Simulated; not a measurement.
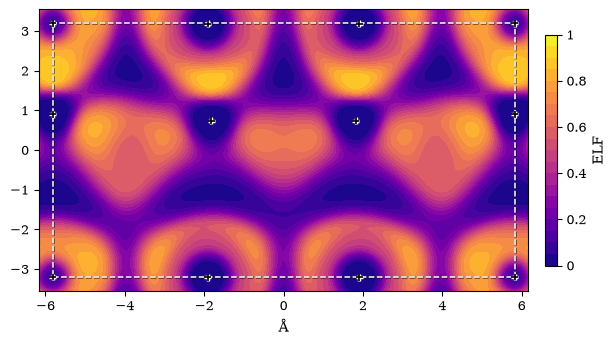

The electron localisation function on a plane through atoms (crosses mark nuclei in the plane).

Method: DFT PBE, scalar-relativistic, plane waves, PAW.

Candidates:
A. HfSi$_{3}$O$_{2}$, a = 3.73 Å, b = 24.76 Å, c = 3.73 Å, α = 90.00°, β = 90.00°, γ = 90.00°. Space group Cmcm; a generated structure, not necessarily the stable one.
B. TaTi, a = 3.31 Å, b = 3.31 Å, c = 6.52 Å, α = 90.00°, β = 90.00°, γ = 90.00°. Space group P4/nmm; a generated structure, not necessarily the stable one; computed without spin polarisation.
C. Be$_{3}$Te$_{2}$Se, a = 11.64 Å, b = 6.71 Å, c = 6.40 Å, α = 90.00°, β = 90.00°, γ = 90.00°. Space group Cmc2₁; a generated structure, not necessarily the stable one.

> Which system is this?

Candidate C: Be$_{3}$Te$_{2}$Se on the (010) plane of the conventional cell, which holds Be, Te and Se. Be–Te (2.45 Å): the ELF peaks at about 0.90 between the atoms (a shared electron pair). Be–Se (2.29 Å): the ELF peaks at about 0.90 between the atoms (a shared but strongly polarised pair).

Wall times: PBE cell relaxation (2 runs, 4 to 12 atoms), 31 s to 1.7 min each on 1 to 3 threads; PBE single point (12 atoms), 2.3 min on one thread. They ran on Intel Xeon 6975P-C (Granite Rapids). This isn't a like-for-like benchmark. The hosts were shared, and the program was a development build.
